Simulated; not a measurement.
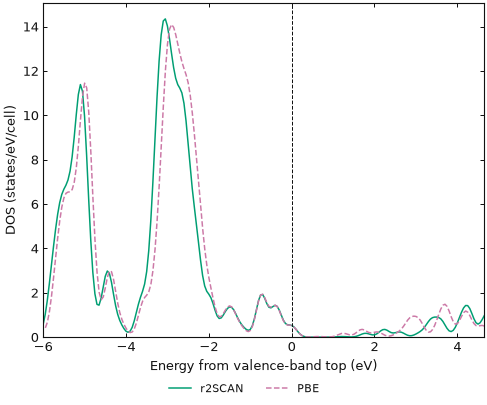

Total densities of states of CsHgF₃, space group Pm-3m, 5 atoms in the cell, cubic perovskite type, hydrostatic strain −3.0%, by two methods on the same cell. The curves are built from the levels of the k mesh with Gaussians 0.3 eV wide, which also blur the band edges. Each is counted from its own valence-band top.

> How do the methods compare?

r2SCAN gives a gap of 1.22 eV and PBE gives a gap of 0.65 eV. In the window shown, the tallest filled peak lies at −3.0 eV in r2SCAN and −2.9 eV in PBE.

Settings. r2SCAN: DFT, r2SCAN, plane waves, PAW, no spin polarisation, 6×6×6 k mesh, 500 eV cutoff. PBE: DFT, PBE, plane waves, PAW, no spin polarisation, 6×6×6 k mesh, 420 eV cutoff, Fermi-Dirac smearing of 0.02 eV.

Spin-orbit coupling is left out, which matters for Hg.

Wall time of the runs with 5 atoms in the input: PBE single point, 4.6 s; r2SCAN single point, 12 s. They ran on 2 threads (processor not recorded). The times give a sense of scale, and aren't a controlled comparison. The program was a development build.
